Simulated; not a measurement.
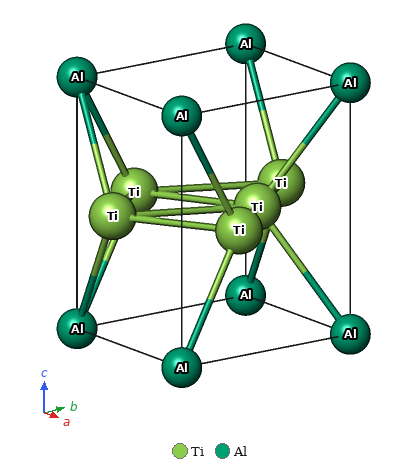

We look at a ball-and-stick model of the crystal slightly off an axis. The lines enclose the conventional unit cell; boundary atoms appear with their images. Cell: a = 4.77 Å, b = 4.77 Å, c = 4.41 Å, α = 90.00°, β = 90.00°, γ = 120.00°.

Starting structure: a random cell made by a generator, so it need not be a real form of the compound. Earlier steps of the study may have refined or changed the cell and positions. A calculation with the program used it as input.

Question: Explain the picture.

Answer: Its composition is Ti3Al. Space group: P-62m (No. 189). Lattice: primitive hexagonal. Cell content: 3 Ti, 1 Al, that is 1 formula unit. Ti bonds to six Ti and two Al (about 2.7 to 2.8 Å to Ti, 2.7 Å to Al). Around each Al lie six Ti at about 2.7 Å. The bonds build a three-dimensional framework.

The calculation used an electronic-structure code, DFT PBE, scalar-relativistic, plane waves, PAW, with plane-wave cutoff 420 eV, a 12×12×10 sampling of the Brillouin zone, Gaussian smearing of 0.1 eV, no spin polarisation.

Question: What does the calculation say: metal or gapped?

Answer: No gap: in this calculation bands cross the Fermi level.

Question: State the Bader charges by element.

Answer: Ti +0.29 e; Al -0.87 e.

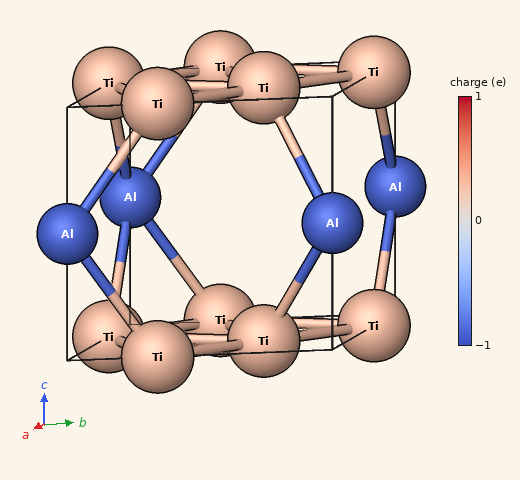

The atoms coloured by those charges. The run's cell of 4 atoms is drawn, so axes and origin can differ from the first picture.

Question: Do the forces and the stress vanish for this geometry?

Answer: Yes. All forces vanish to within 0.01 eV/Å. The pressure is 0.0 GPa, close to zero.

The PBE single point behind this (4 atoms in its input) took 62 s on one thread of Intel Xeon Platinum 8559C (Emerald Rapids), with a peak memory of 0.64 GiB. Command: `dft run input.yaml --threads 1 --pin off --max-ram 2560MiB --backend cpu --events-out ev --progress --plain --runs-dir out`. The host was shared with other jobs. The program was a development build.
